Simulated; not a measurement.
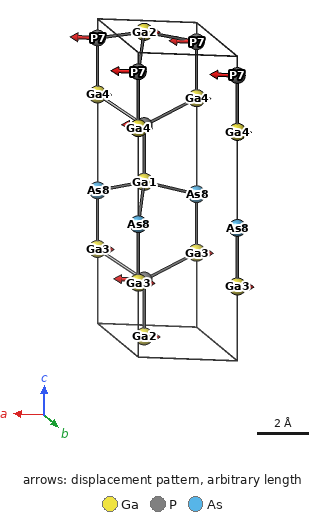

Phonons of solid Ga4AsP3 (a generated structure), space group P3m1 (No. 156), at the zone centre. The optical levels lie at 56 (×2), 63 (×2), 74 (×2), 143, 152, 219, 257, 264 (×2), 328 (×2), 331 (×2), 335 (×2), 340, 356, 363 cm⁻¹. One mode is drawn. The red arrows give the relative displacements of the atoms. A ball-and-stick model of the cell of the calculation, seen from a free direction.

The calculation used DFT PBE, scalar-relativistic, plane waves, PAW. (plane-wave cutoff 420 eV; k-point mesh 12 × 12 × 2; occupations fixed; no spin polarisation)

Frequencies are those without the non-analytic (LO–TO) term.

Q: Which of these frequencies is the drawn mode's?

A: The level at 335 cm⁻¹. This is the E mode (doubly degenerate; one member of the set is drawn), optical level 11 of 14, counted from below, infrared- and Raman-active by symmetry. The As atoms hardly move; it stretches short Ga–P bonds (2.40 Å); the kinetic energy is shared as P 70 %, Ga 30 %. Its infrared intensity is 30 (D/Å)²/amu for the set.

Timing: the PBE phonon run behind this took 22 min (wall time) on 4 threads of Intel Xeon Platinum 8259CL (Skylake/Cascade Lake), with a peak memory of 7.2 GiB. The host was shared with other jobs. The program was a development build.
